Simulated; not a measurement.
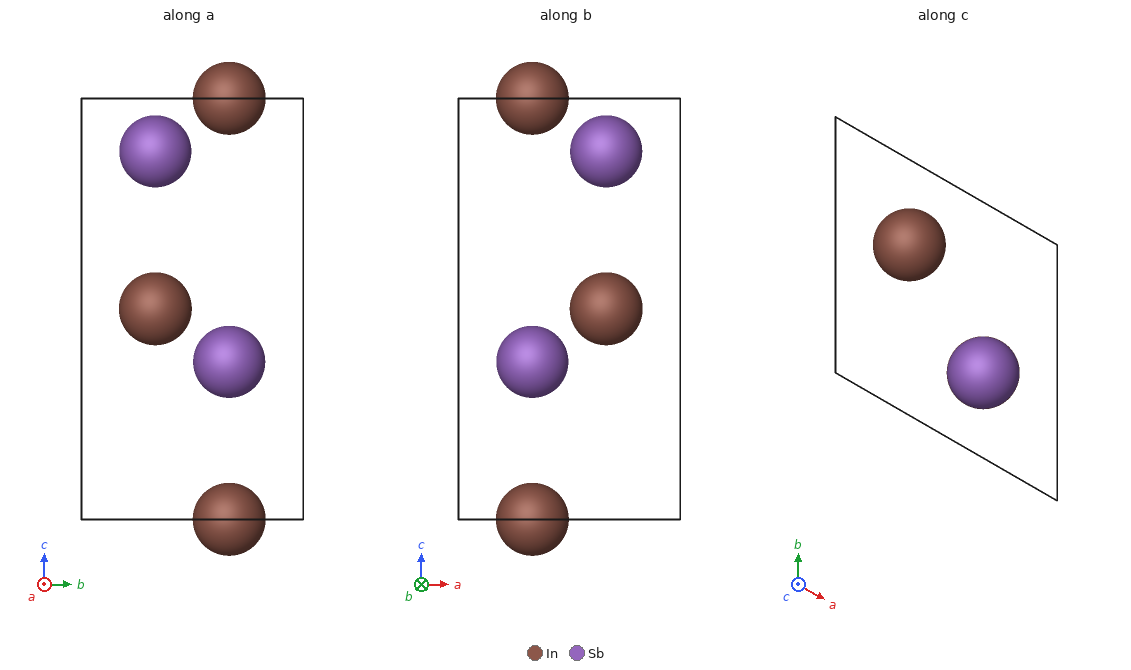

A spheres-only rendering, viewed along the a axis, along the b axis and along the c axis. Atoms at the boundary of the conventional unit cell (the box) are drawn once for each face, edge or corner they touch.

Lattice parameters: a = 4.625 Å, b = 4.625 Å, c = 7.610 Å, α = 90.00°, β = 90.00°, γ = 120.00°.

Question: Convert the drawing into a table of Wyckoff sites.

Answer: Space group P6_3mc (No. 186).
```csv
atom,site,x,y,z
In,2b,0.3333,0.6667,0.0005
Sb,2b,0.3333,0.6667,0.3745
```

The starting point was a structure type filled with these elements by a generator (whether the compound takes this form wasn't checked). Earlier steps of the study may have refined or changed the cell and positions. The program was used for an electronic-structure calculation on it.

Timing: the HSE06 single point behind this (4 atoms in its input) needed 80 s on 4 threads of Arm Neoverse N1, with a peak memory of 2.5 GiB. The host was shared, and the program was a development build.
